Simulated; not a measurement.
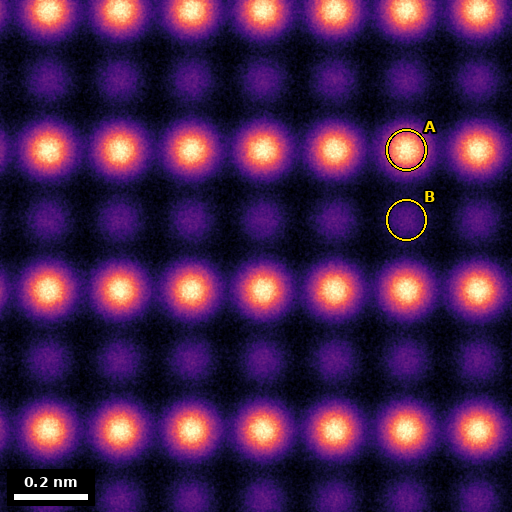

Z-contrast image of ThAs (P-6m2, No. 187) along [210]. The image is simulated as a sum over atoms of Z^1.6, blurred by a 0.95 Å probe (no channelling). The probe carries 15 % of its weight in a tail 2.5 times as wide. The display is stretched by a gamma of 0.8; percentages refer to the linear signal. Shot noise was added. Model: the geometry relaxed at fixed volume with DFT PBEsol, scalar-relativistic, plane waves, PAW; the starting structure was generated, so it need not be a known form of this composition.

```cif
data_structure
_symmetry_space_group_name_H-M 'P-6m2'
_symmetry_Int_Tables_number 187
_cell_length_a 3.9151
_cell_length_b 3.9151
_cell_length_c 3.8304
_cell_angle_alpha 90.000
_cell_angle_beta 90.000
_cell_angle_gamma 120.000
_cell_volume 50.85
loop_
_atom_site_label
_atom_site_type_symbol
_atom_site_symmetry_multiplicity
_atom_site_Wyckoff_symbol
_atom_site_fract_x
_atom_site_fract_y
_atom_site_fract_z
_atom_site_occupancy
Th1 Th 1 a 0.00000 0.00000 0.00000 1
As1 As 1 f 0.66667 0.33333 0.50000 1
```

> What lies under each ring?

A: Th (1 Th per 6.78 Å along the beam; the brightest kind). B: As (1 As per 6.78 Å along the beam; about 20 % of the brightest peak). Brightness is counted from the darkest point of the image.

A run of the PBEsol fixed-volume relaxation behind this (2 atoms in its input) needed 8.2 s on 4 threads of Arm Neoverse V1. Launch command: `dft run input.yaml --threads 4 --pin off --max-ram 4096MiB --backend cpu --events-out ev --progress --plain --runs-dir out`. The host was shared with other jobs. The program was a development build.
